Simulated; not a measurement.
Density-of-states calculation, with input and output: KCoF$_{3}$

System: KCoF$_{3}$ (P1, 5 atoms in the cell).
Method: DFT with PBEsol, PAW plane waves, Ueff = 2.8 eV on Co d, spin-polarised.

The structure is a deliberately distorted cell. It belongs to a series of runs on one base structure; here: another self-consistent electronic state. Figures and captions count atoms from 1; the log counts them from 0 in places.

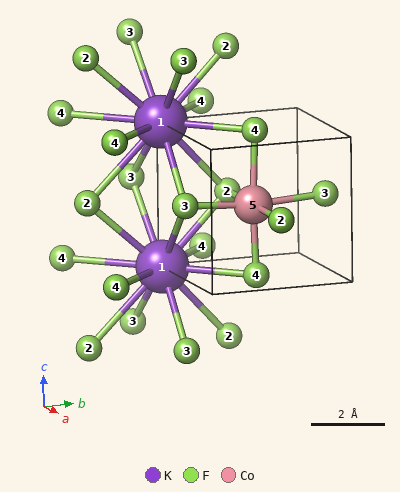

*The input geometry (ball-and-stick view of the cell of the calculation, seen slightly off an axis; bonded neighbours outside the cell are drawn too; atoms are numbered from 1 in the order of the input).*

## Input
```yaml
crystal:
  lattice:
    - [4.020973, -0.016784, -0.060483]
    - [-0.016784, 4.196608, 0.000156]
    - [-0.060483, 0.000156, 4.092014]
  atoms:
    - { symbol: K, position: [0.020561, 0.019211, 0.992619] }
    - { symbol: F, position: [0.983761, 0.503311, 0.466455] }
    - { symbol: F, position: [0.507069, 0.000898, 0.511082] }
    - { symbol: F, position: [0.490806, 0.508879, 0.988212] }
    - { symbol: Co, position: [0.508531, 0.484973, 0.479279], spin: 3.9 }
kpoints:
  mp_grid: { grid: [5, 4, 5], shift: [0.5, 0.0, 0.5] }
magnetization:
  spin_polarized: true
scf:
  occupations: { method: fermi_dirac }
  lower_state_search: "off"
  max_iter: 200
hamiltonian:
  pseudopotentials: { kind: paw }
  xc: pbesol
  hubbard:
    projectors: all-electron-ortho-atomic
    sites: [{ species: Co, l: d, u_eff: 2.8 }]
    double_counting: amf
basis:
  ecutwfc: 420
  fft_grid_basis: typed
output:
  forces: true
  stress: true
  eigenvalues: true
  bader: true
  populations: true
  elf: true
  write_potential: true
  volumetric_format: npy
  dos:
    e_range: [-12, 8]
    de: 0.05
    projected: { site_lists: { Co: [Co], F: [F], K: [K] } }
  write_density: true
checkpoint:
  read: saved_state
```

Hardware: 1 thread of Intel Xeon (Granite Rapids), 64 GiB of memory available, shared host.

Run as:
```bash
dft run input.yaml --threads 1 --pin off --max-ram 2560MiB --backend cpu --events-out ev --progress --plain --runs-dir out
```

## What the program printed
```
Warning: checkpoint.read: basis.xc_grid differs: saved 1, current 2 (points along each axis for each point of the dense box; where the key is left out runs that use forces, runs that use the stress, dielectric runs by a finite field, finite-displacement phonons, runs of phonons.displacement_patterns under a GGA or a meta-GGA, phonons by method: dfpt, dielectric runs by the response, runs on support functions, runs on PAW files under a meta-GGA or a hybrid on one, runs at kind: all_electron or under a hybrid on a GGA, runs under a text's formulas of a gradient, and runs on PAW files that evaluate rPW86 or Becke's exchange or LYP's correlation can take a finer level, which can go by the root key accuracy; a number is taken as typed: the saved number, typed, holds this deck to the state's level, where the deck is accepted there); the SCF iterates at this deck's level from the saved density; a trajectory continued from that state goes on on another energy surface; basis.xc_grid: 1, typed and accepted, keeps it on the saved one
K: projections on atomic orbitals take those of the free atom [Ne] 3s2 3p6 4s1, of charge +0.00 (hamiltonian.pseudopotentials.projection_atoms); the dataset's partial waves leave at most 2.3e-7 of an orbital's norm unspanned inside its sphere
F: projections on atomic orbitals take those of the free atom [He] 2s2 2p5, of charge +0.00 (hamiltonian.pseudopotentials.projection_atoms); the dataset's partial waves leave at most 1.6e-8 of an orbital's norm unspanned inside its sphere
Co: projections on atomic orbitals take those of the free atom [Ne] 3s2 3p6 3d7 4s2, of charge +0.00 (hamiltonian.pseudopotentials.projection_atoms); the dataset's partial waves leave at most 1.4e-6 of an orbital's norm unspanned inside its sphere
Engine: dft, x86_64-unknown-linux-gnu
Pseudopotentials: kind: paw
Pseudopotential: K, paw, valence charge 9, recommended cutoff 420 eV (normal), K.paw
Pseudopotential: F, paw, valence charge 7, recommended cutoff 420 eV (normal), F.paw
Pseudopotential: Co, paw, valence charge 17, recommended cutoff 420 eV (normal), Co.paw
Functional definition: PBEsol
  exchange = pbesol_x
  correlation = pbesol_c
Crystal: 5 atoms, lattice volume = 69.034 Å³
Basis set: ecut = 420 eV, 1341 PW (Γ), exchange–correlation on 54×60×60 points (8 copies of the dense FFT grid, shifted against one another)
Bands: 31, of which v1, the nominal top of the filled ones, is band 24 counted from 1 (23 counted from 0)
Symmetry: 1 space group operations
Space group: P1 (ITA 1), of the structure as read, at distance tolerance 4.1e-5 Å
Magnetic group: BNS 1.1 (UNI 1), of the structure as read, at distance tolerance 4.1e-5 Å
k-points: 51 of 100 (time reversal used)
Non-local potential: K, projectors of the file, l = 0: 3, l = 1: 2, l = 2: 2
Non-local potential: F, projectors of the file, l = 0: 2, l = 1: 2, l = 2: 1
Non-local potential: Co, projectors of the file, l = 0: 3, l = 1: 2, l = 2: 3, l = 3: 1
PAW form: soft (Blöchl's): semilocal exchange-correlation on the pseudo side does not see the compensation charge
PAW frozen core: K, regenerated for the run's functional, and the local potential with it (the file was generated under x = pbe(κ = 0.804, μ = 0.2195149727645171), c = pbe(β = 0.06672455060314922))
PAW frozen core: F, regenerated for the run's functional, and the local potential with it (the file was generated under x = pbe(κ = 0.804, μ = 0.2195149727645171), c = pbe(β = 0.06672455060314922))
PAW frozen core: Co, regenerated for the run's functional, and the local potential with it (the file was generated under x = pbe(κ = 0.804, μ = 0.2195149727645171), c = pbe(β = 0.06672455060314922))
PAW one-centre angular grid: K, 110 points (default); XC on 64 Gauss nodes
PAW one-centre angular grid: F, 110 points (default); XC on 64 Gauss nodes
PAW one-centre angular grid: Co, 590 points (default); XC on 64 Gauss nodes
Initial density: read from a saved state, or passed on in memory by an earlier SCF of this step, an earlier step, the calling program or the single point that the run made first
Starting moments: Σ|m| = 3.9 μB on 1 of 5 sites; this step starts from the density that it was given
Initial wavefunctions: pseudopotential atomic-orbital guess
Functional: x = pbesol(κ = 0.804, μ = 0.12345679012345678), c = pbesol(β = 0.046)
iter 1 solved again at ethr=4.85e-5 eV; its pass at ethr=3.10e-3 eV (dr2=2.28e-2 eV) is discarded
SCF iter   1: F=—  HF=-9013.355204 eV  |F-HF|=—  |Δ(HF+E_count)|=         —  Δρ=2.12e-2 (↑4.96e-3 ↓2.12e-2)  dr2=2.23e-2  dr2_m=6.73e-2  M=3.000 μB ∫|m|=3.050 μB  β_m=1.00  ethr=4.85e-5  ⟨swp⟩=2.0  Hψ=17659  notcnv=0
preconditioner: auto → Resta (q_TF=auto, 2.559 Å⁻¹)  ε∞=3.9  [insulator: Δε(μ)=1.474 eV  Ē_g=16.309 eV  σ=0.100 eV  W_gap=1.00  n_scr=18 (ndim 8)  ℏωp=27.9 eV  f_vac=0.083  D(μ)=0.00/eV (n_scr^D=0)  ε∞_Penn≈3.9]
spin=Collinear: Resta preconditioning applied to the charge; magnetization (m = ρ↑ − ρ↓) channel mixes plain (no charge-response kernel on spin).
SCF iter   2: F=—  HF=-9013.612210 eV  |F-HF|=—  |Δ(HF+E_count)|=   2.57e-1  Δρ=8.52e-3 (↑8.52e-3 ↓7.81e-3)  dr2=1.10e-2  dr2_m=5.00e-4  M=3.000 μB ∫|m|=3.021 μB  β_m=1.00  ethr=4.74e-5  ⟨swp⟩=2.1  Hψ=6175  notcnv=0  defer=1
SCF iter   3: F=—  HF=-9013.814635 eV  |F-HF|=—  |Δ(HF+E_count)|=   2.02e-1  Δρ=9.48e-4 (↑9.48e-4 ↓8.45e-4)  dr2=8.27e-4  dr2_m=5.77e-6  M=3.000 μB ∫|m|=3.020 μB  β_m=1.00  ethr=2.34e-5  ⟨swp⟩=2.0  Hψ=5511  notcnv=0  defer=1
SCF iter   4: F=—  HF=-9013.815031 eV  |F-HF|=—  |Δ(HF+E_count)|=   3.96e-4  Δρ=6.04e-4 (↑6.04e-4 ↓5.67e-4)  dr2=2.01e-4  dr2_m=3.03e-6  M=3.000 μB ∫|m|=3.020 μB  β_m=1.00  ethr=1.76e-6  ⟨swp⟩=2.4  Hψ=5094  notcnv=0  defer=1
SCF iter   5: F=—  HF=-9013.816439 eV  |F-HF|=—  |Δ(HF+E_count)|=   1.41e-3  Δρ=1.39e-4 (↑1.34e-4 ↓1.39e-4)  dr2=2.76e-5  dr2_m=1.96e-7  M=3.000 μB ∫|m|=3.020 μB  β_m=1.00  ethr=4.29e-7  ⟨swp⟩=2.0  Hψ=4687  notcnv=0  defer=1
SCF iter   6: F=—  HF=-9013.816465 eV  |F-HF|=—  |Δ(HF+E_count)|=   2.62e-5  Δρ=5.76e-5 (↑5.76e-5 ↓5.69e-5)  dr2=8.79e-6  dr2_m=2.13e-8  M=3.000 μB ∫|m|=3.020 μB  β_m=0.30  ethr=5.87e-8  ⟨swp⟩=2.3  Hψ=5455  notcnv=0  defer=1
Mixer restart at iter 6: flushing history
spin-set hold released at iteration 6 (site moments contracting): the magnetisation degrees of freedom join the quasi-Newton model from the next iteration; the mixer history was flushed
SCF iter   7: F=—  HF=-9013.816465 eV  |F-HF|=—  |Δ(HF+E_count)|=   2.22e-7  Δρ=3.36e-5 (↑3.36e-5 ↓3.23e-5)  dr2=3.60e-6  dr2_m=7.05e-9  M=3.000 μB ∫|m|=3.020 μB  β_m=0.51  ethr=1.87e-8  ⟨swp⟩=1.0  Hψ=3204  notcnv=0  defer=1
SCF iter   8: F=—  HF=-9013.816466 eV  |F-HF|=—  |Δ(HF+E_count)|=   9.11e-7  Δρ=1.51e-5 (↑1.36e-5 ↓1.51e-5)  dr2=6.84e-7  dr2_m=8.05e-9  M=3.000 μB ∫|m|=3.020 μB  β_m=0.68  ethr=7.65e-9  ⟨swp⟩=2.0  Hψ=4465  notcnv=0  defer=1
iter 9 met the thresholds in force, and the SCF goes on: an eigenvalue changes by 1.31 meV, over its tolerance of 0.50 meV (output.eigenvalues, Limitations)
SCF iter   9: F=-9013.816466 eV  HF=-9013.816466 eV  |F-HF|=1.19e-8  |Δ(HF+E_count)|=   3.66e-7  Δρ=7.73e-6 (↑4.81e-6 ↓7.73e-6)  dr2=4.91e-8  dr2_m=7.91e-9  M=3.000 μB ∫|m|=3.020 μB  β_m=0.76  ethr=2.13e-10  ⟨swp⟩=6.2  Hψ=19089  notcnv=0
iter 10 met the thresholds in force, and the SCF goes on: an eigenvalue changes by 1.18 meV, over its tolerance of 0.50 meV (output.eigenvalues, Limitations)
SCF iter  10: F=-9013.816466 eV  HF=-9013.816466 eV  |F-HF|=1.00e-8  |Δ(HF+E_count)|=   7.69e-8  Δρ=7.99e-6 (↑5.31e-6 ↓7.99e-6)  dr2=4.50e-8  dr2_m=5.99e-9  M=3.000 μB ∫|m|=3.020 μB  β_m=1.00  ethr=1.04e-10  ⟨swp⟩=5.1  Hψ=17755  notcnv=0
Mixer restart at iter 10: flushing history
SCF iter  11: F=-9013.816466 eV  HF=-9013.816466 eV  |F-HF|=2.21e-7  |Δ(HF+E_count)|=   1.13e-7  Δρ=1.31e-5 (↑1.23e-5 ↓1.31e-5)  dr2=2.25e-7  dr2_m=6.13e-9  M=3.000 μB ∫|m|=3.020 μB  β_m=1.00  ethr=9.57e-11  ⟨swp⟩=2.0  Hψ=5573  notcnv=0  κ⁻¹=1.0e0(r=1)
SCF iter  12: F=-9013.816466 eV  HF=-9013.816466 eV  |F-HF|=2.01e-8  |Δ(HF+E_count)|=   5.49e-8  Δρ=5.56e-6 (↑1.10e-6 ↓5.56e-6)  dr2=5.84e-9  dr2_m=4.85e-9  M=3.000 μB ∫|m|=3.020 μB  ethr=9.57e-11  ⟨swp⟩=5.2  Hψ=18003  notcnv=0
SCF 1 converged in 12 iterations: F = -9013.816466 eV  dr2 = 5.84e-9
  greatest PAW one-centre occupation: 1.004 electrons in one spin orbital (limit 2), on the Co atom at site 4 (counted from 0), in its partial waves of l = 1
```

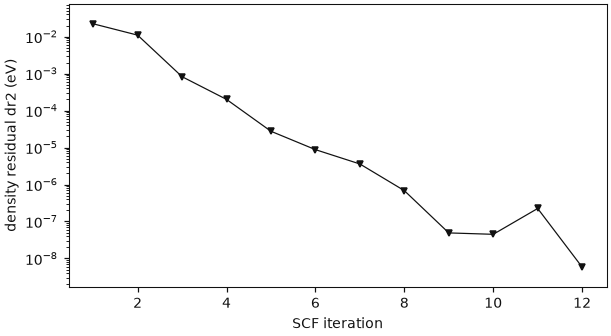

*Convergence of the self-consistent field: density residual dr2 against the SCF iteration.*

The residual comes down, with one marked jump up, by a factor of about 5, at step 11.

```
SCF converged after 12 iterations
an eigenvalue changed by more than its tolerance at an iteration that met the thresholds in force, so the SCF went on 2 times, its first undamped step at iteration 10: the last check found none over its tolerance
Magnetization: 2.9999 μB (24.9999 up, 22.0001 down)
Absolute magnetization: 3.0176 μB (∫|ρ↑−ρ↓|, with the PAW one-centre terms)
Spin contamination: 0.0027 ħ² per cell (⟨S²⟩ above its minimum at these occupations)
Per-site moments (μB) at R_I (Å): [(-0.00038592789785140574, 1.1474507727131151), (0.06787201309470621, 0.7896581341746063), (0.06183011220073327, 0.839688531497108), (0.06495562945927584, 0.8296738024574051), (2.5273722724689733, 0.7896581341746063)]
Free energy (F): -9013.816466 eV
Harris-Foulkes:  -9013.816466 eV  (|F-HF|=2.01e-8)
Internal energy: -9013.816357 eV  (E = F + TS)
E sigma→0 (E₀):  -9013.816411 eV
Entropy (-TS):   -0.000109 eV (-0.022 meV/atom)
Fermi energy:    6.806266 eV
--- Per-component energies (eV) ---
  E_band       = -612.960423
  E_kinetic    = 1311.418144
  E_local      = -6500.599506  (includes V_loc(G=0)·N_el)
  E_nonlocal   = 704.883609
  E_hartree    = 2628.776092
  E_xc         = -521.931138
  E_vxc        = -665.493010  (∫ρ·V_xc dr)
  E_hubbard    = -1.401354  (on-site DFT+U / exact-exchange correction)
  E_vhub       = -2.802712  (the Hubbard potential's part of the band-sum identity)
  E_paw        = -2829.239914  (= ΣΔE_a)
  E_vpaw       = -717.926196  (= ΣTr[D̂ρ^β])
  E_aug_tail   = 0.006165  (compensation charges beyond the density's cutoff)
  E_ewald      = -3806.152085
  E_core_change = 0.423632  (= ΣΔE_core)
  E_smearing   = -0.000109  (= −TS)
  E_closure    = 0.000000  (closes the sum)
  Σ components = -9013.816466   (vs F -9013.816466, Δ=0.00e0)
DFT+U double counting: amf (around mean field; hamiltonian.hubbard.double_counting)
--- Forces (eV/Å), atoms counted from 1 ---
  atom   1  K     -0.07675753    -0.16440777    -0.05782849
  atom   2  F      0.99130359    -0.04993573     0.10636374
  atom   3  F     -0.10638625    -0.10635126    -0.14968169
  atom   4  F     -0.03667276    -0.06459498    -0.20860242
  atom   5  Co    -0.77149959     0.38529484     0.30975119
  max |Σ_I F_I| component: 1.25e-5 eV/Å
--- Stress (GPa, compression-positive) ---
        1.127870       0.483086       0.757525
        0.482633      -3.162421      -0.034277
        0.757314      -0.034449      -1.682880
  P = ⅓ Tr σ = -1.2391 GPa (-12.391 kbar)
--- Band table (eV; the first three rows and the last of 102) ---
  k-point 0 ↑: bands = ["-90.2367", "-54.1686", "-53.4860", "-53.3040", "-22.5145", "-17.0462", "-16.5546", "-16.3334", "-6.0852", "-6.0668", "-6.0513", "0.1579", "0.3324", "0.5738", "1.8577", "2.0875", "2.2520", "2.3164", "2.4064", "2.4367", "3.1128", "3.7381", "4.0075", "4.2376", "4.3260", "9.2760", "13.1084", "13.2526", "14.7710", "15.2615", "15.4100"]
  k-point 1 ↑: bands = ["-90.2367", "-54.1687", "-53.4862", "-53.3041", "-22.5040", "-16.9873", "-16.5658", "-16.3556", "-6.0823", "-6.0612", "-6.0305", "-0.2493", "0.2335", "0.6332", "1.3766", "1.7753", "2.0316", "2.1927", "2.2734", "2.3817", "3.3281", "3.7816", "4.3647", "4.5940", "4.6756", "10.4888", "13.3393", "13.6835", "15.0807", "15.2789", "15.5178"]
  k-point 2 ↑: bands = ["-90.2367", "-54.1688", "-53.4862", "-53.3041", "-22.4977", "-16.9516", "-16.5706", "-16.3688", "-6.0873", "-6.0482", "-6.0279", "-0.5625", "0.2753", "0.6809", "1.1364", "1.5915", "1.9133", "2.1499", "2.2317", "2.3584", "3.4305", "3.7939", "4.4575", "4.7729", "4.9162", "11.8842", "12.5694", "14.0180", "15.1058", "15.4094", "15.6007"]
  k-point 50 ↓: bands = ["-86.9718", "-50.6621", "-50.3905", "-50.3148", "-22.4758", "-16.6430", "-16.4317", "-16.2494", "-6.2396", "-6.2229", "-6.1982", "-1.0260", "0.7166", "0.7457", "1.0864", "1.2217", "1.2588", "2.9593", "2.9738", "3.0087", "5.2620", "5.3576", "8.1675", "9.5578", "9.7793", "12.9311", "13.0423", "13.1534", "16.0774", "16.2435", "16.6897"]
Occupation matrices written to [file]
--- Löwdin populations: 5 sites ---
  site symbol       q [e]    m [muB]
     0      K      8.1889     0.0005
     1      F      7.6543     0.0888
     2      F      7.6750     0.0755
     3      F      7.6652     0.0809
     4     Co     15.6363     2.7447
  spilling = 0.003835 (of n_electrons = 47.000000)
--- Bader charges: 5 sites ---
  site symbol  charge [e]  shift [e]    m [muB]
     0      K      0.8836     0.0000    -0.0011
     1      F     -0.7748     0.0002     0.0864
     2      F     -0.7890     0.0007     0.0762
     3      F     -0.7823     0.0004     0.0810
     4     Co      1.4625     0.0008     2.7574
  estimated error of the sums over rays = 2.5e-4 e
```

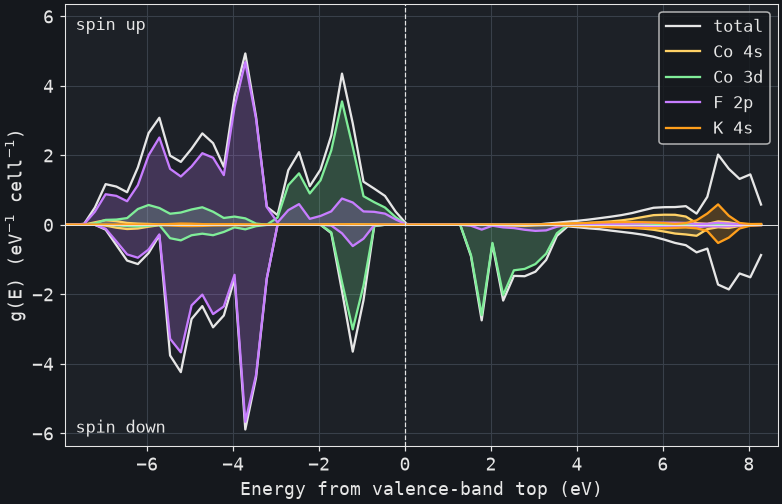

*Density of states (projected on Löwdin-orthogonalised atomic shells), with energies from the valence-band top.*

There is a gap of 1.45 eV on the k-point mesh.

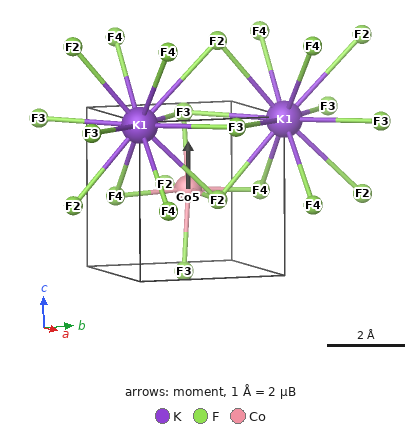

*Magnetic moments of the sites as black arrows (ball-and-stick view of the cell of the calculation, set on other vectors, seen slightly off an axis; bonded neighbours outside the cell are drawn too; atoms are numbered from 1 in the order of the input); small moments hardly show. The run is collinear, so the axis drawn is arbitrary.*

Site moments: Co5 (2.53 μB); F2 (0.07 μB); F3, F4 (0.06 μB). They are counted near the atoms and needn't add up to the moment of the cell.

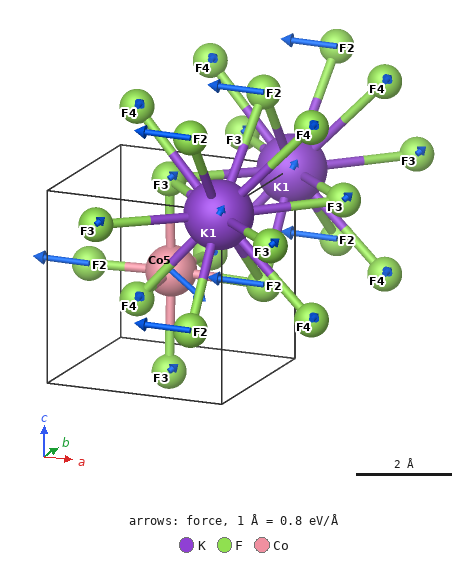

*Forces on the atoms as blue arrows (ball-and-stick view of the cell of the calculation, set on other vectors, seen slightly off an axis; bonded neighbours outside the cell are drawn too; atoms are numbered from 1 in the order of the input).*

The largest act on F2 (1.00 eV/Å); Co5 (0.92 eV/Å). The geometry is not a stationary point of this energy.

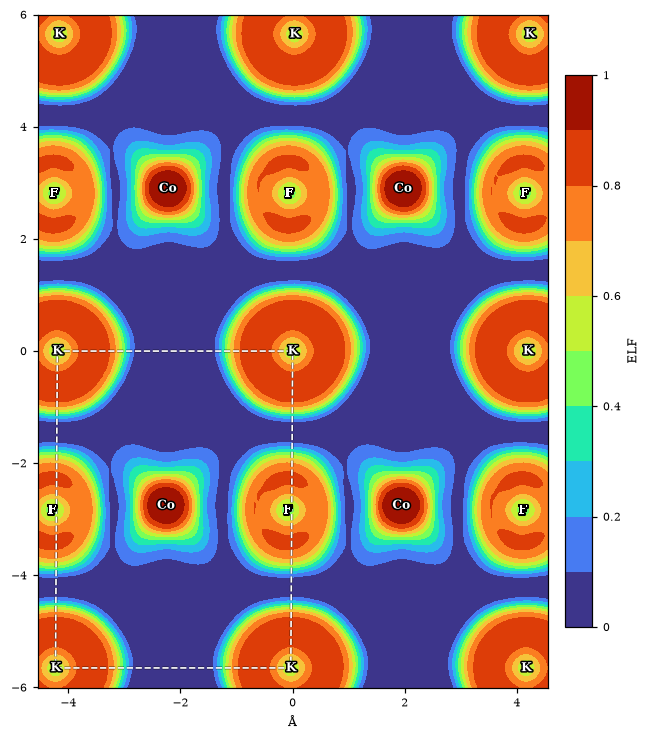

*ELF on the (110) plane of the conventional cell.*

The plane passes through K, F and Co nuclei. Co–F (2.04 Å): the ELF is about 0.10 at the midpoint. The strong features right at K and Co lie inside the PAW spheres (semicore, d or f shells) and say nothing about bonding. In a PAW calculation such maps are meaningful between the atoms, not at the nuclei.

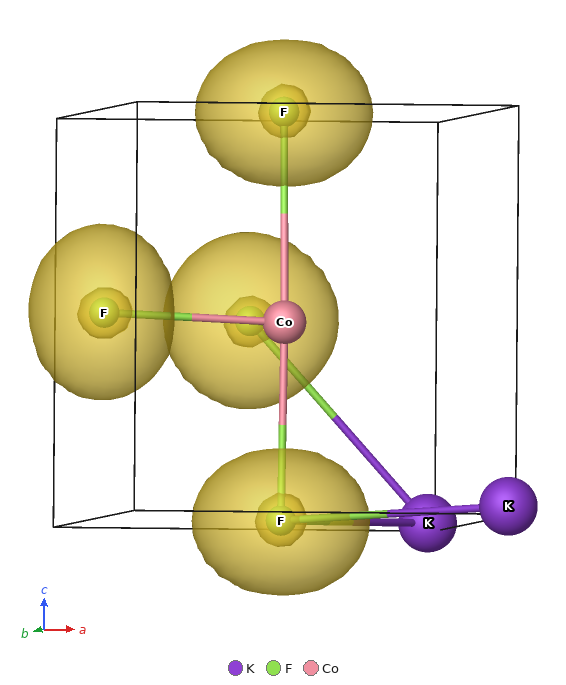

*Isosurface of the electron localisation function at 0.65 (yellow), seen at an oblique angle. Core shells and regions of very low density are left out. Sticks mark near contacts. The outline is the cell set on symmetry axes.*

Values along some short contacts: Co–F (1.91 Å): the ELF is about 0.10 at the midpoint.

## Results in brief

| quantity | value |
| --- | --- |
| outcome | converged |
| space group (tolerance 0.01 Å) | P1 (1) |
| electrons treated | 47 |
| free energy | −9013.8165 eV |
| Fermi energy | 6.806 eV |
| net moment of the cell | 3.00 μB |
| integrated absolute moment | 3.02 μB |
| pressure | −1.24 GPa |
| electronic character | gap of 1.45 eV |
| largest force (length of the vector) | 0.998 eV/Å |
| wall time | 54 s |
| peak memory | 0.54 GiB |

## Notes

The program warns: no lower state was ruled out. Gaps of Fe, Co and Ni magnets come out somewhat low on these PAW datasets. This electronic state lies 10 meV per atom above the lowest one found.
